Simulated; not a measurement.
MgZnO2 (space group R-3m, No. 166): the end point of a relaxation with the program, DFT, PBE, plane waves, PAW; the starting structure was generated, so it need not be a known form of this composition.

```cif
data_structure
_symmetry_space_group_name_H-M 'R-3m:H'
_symmetry_Int_Tables_number 166
_cell_length_a 3.0411
_cell_length_b 3.0411
_cell_length_c 14.8068
_cell_angle_alpha 90.000
_cell_angle_beta 90.000
_cell_angle_gamma 120.000
_cell_volume 118.59
loop_
_atom_site_label
_atom_site_type_symbol
_atom_site_symmetry_multiplicity
_atom_site_Wyckoff_symbol
_atom_site_fract_x
_atom_site_fract_y
_atom_site_fract_z
_atom_site_occupancy
Mg1 Mg 3 a 0.00000 0.00000 0.00000 1
Zn1 Zn 3 b 0.33333 0.66667 0.16667 1
O1 O 6 c 0.00000 0.00000 0.25259 1
```

Describe the stacking along c, with columns A (0, 0), B (1/3, 2/3), C (2/3, 1/3) of the hexagonal mesh.

Mg(A) – O(C) – Zn(B) – O(A) – Mg(C) – O(B) – Zn(A) – O(C) – Mg(B) – O(A) – Zn(C) – O(B) (twelve layers in 14.81 Å).

O layers alone: CABCAB, the cubic close-packed type.

Zn: three octahedral sites; Mg: three octahedral sites in each hexagonal cell.

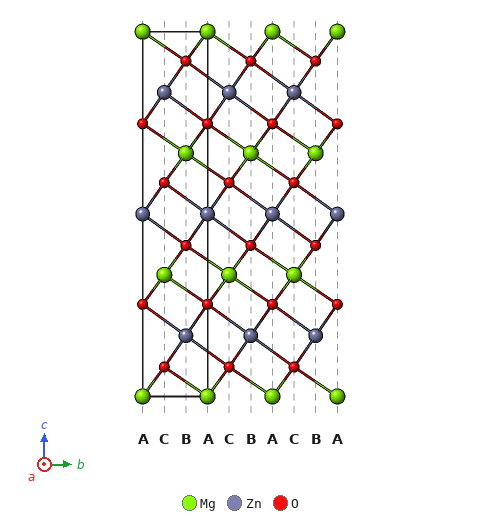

Projection along an edge of the hexagonal mesh, stacking direction c upwards. The dashed lines mark the three columns A (0, 0), B (1/3, 2/3) and C (2/3, 1/3). The sequence starts with the first layer at or above the cell's origin.

Timing: the PBE relaxation behind this (4 atoms in its input) took 45 s of wall time on 2 threads of Arm Neoverse N1, with a peak memory of 0.41 GiB. Command: `dft run input.yaml --threads 2 --pin off --max-ram 2211MiB --backend cpu --events-out ev --progress --plain --runs-dir out`. The host was shared, and the program was a development build.
